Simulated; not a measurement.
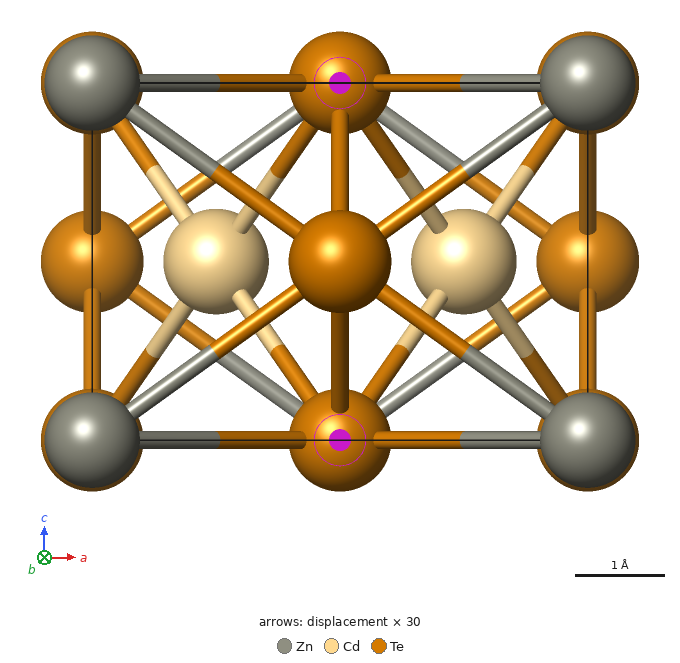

This is a relaxation of a crystal of ZnCd2Te3 (built on the LaAl2Cu3-65 type type). The starting structure is drawn; purple arrows show the displacements (the part carried along by the change of the cell is left out), magnified 30 times.

The picture is a ball-and-stick view of the conventional cell (2 times the calculation's cell), seen along the b axis. Lengths and directions refer to the drawn axes.

These are results of DFT, r2SCAN+rVV10, plane waves, PAW, not measurements.

Input
```yaml
crystal:
  lattice:
    - [2.7906369666, -8.2311514224, 0.0]
    - [2.7906369666, 8.2311514224, 0.0]
    - [0.0, 0.0, 4.021678272]
  atoms:
    - { symbol: Zn, position: [0.0, 0.0, 0.0] }
    - { symbol: Cd, position: [0.5, 0.0, 0.5] }
    - { symbol: Cd, position: [0.0, 0.5, 0.5] }
    - { symbol: Te, position: [0.6397910981, 0.3602089019, 0.0] }
    - { symbol: Te, position: [0.3602089019, 0.6397910981, 0.0] }
    - { symbol: Te, position: [0.5, 0.5, 0.5] }
kpoints:
  mp_grid: { grid: [4, 4, 6] }
hamiltonian:
  xc: r2scan
  dispersion: rvv10
scf:
  occupations: { method: fermi_dirac, width: 0.03 }
relax:
  f_tol: 0.01
  cell: {}
  max_steps: 120
output:
  write_density: true
  write_potential: true
  elf: true
  volumetric_format: npy
```

Run as
```bash
dft run input.yaml --threads 2 --pin off --max-ram 2211MiB --backend cpu --events-out ev --progress --plain --runs-dir out
```

Atoms of which element are displaced furthest, and by how much?

Answer. Tellurium: up to 0.043 Å, against 0.000 Å for cadmium.

What happened in the run?

Answer. Over 5 accepted moves (6 points after the start) the energy falls by 4.4 meV per atom. Largest force component: 0.23 eV/Å at the start, 0.0029 eV/Å at the end. Pressure: 0.68 GPa at the start and 0.00 GPa at the end. The SCF was repeated once at an unchanged geometry on a basis and grid sized afresh for the cell, which shifted the energy by 0.1 meV per atom at most. The largest moves relative to the cell, 0.043 Å, are those of Te4 and Te5. Te4 goes along −b. Cd and Zn stay in place. The volume changes by +0.9 %, with a 5.581 → 5.476 Å (−1.9 %), b 16.462 → 16.714 Å (+1.5 %), c 4.022 → 4.074 Å (+1.3 %). Among the contacts that change: Te4–Te6 3.056 → 3.132 Å, Cd2–Cd3 2.791 → 2.738 Å, Zn1–Te6 3.440 → 3.413 Å, Zn1–Te4 3.617 → 3.627 Å. The space group stays Cmmm (No. 65).

Timing: the r2SCAN+rVV10 relaxation behind this (6 atoms in its input) took 4.6 min on 2 threads of Arm Neoverse V1, with a peak memory of 1.5 GiB. The host was shared with other jobs. The program was a development build.
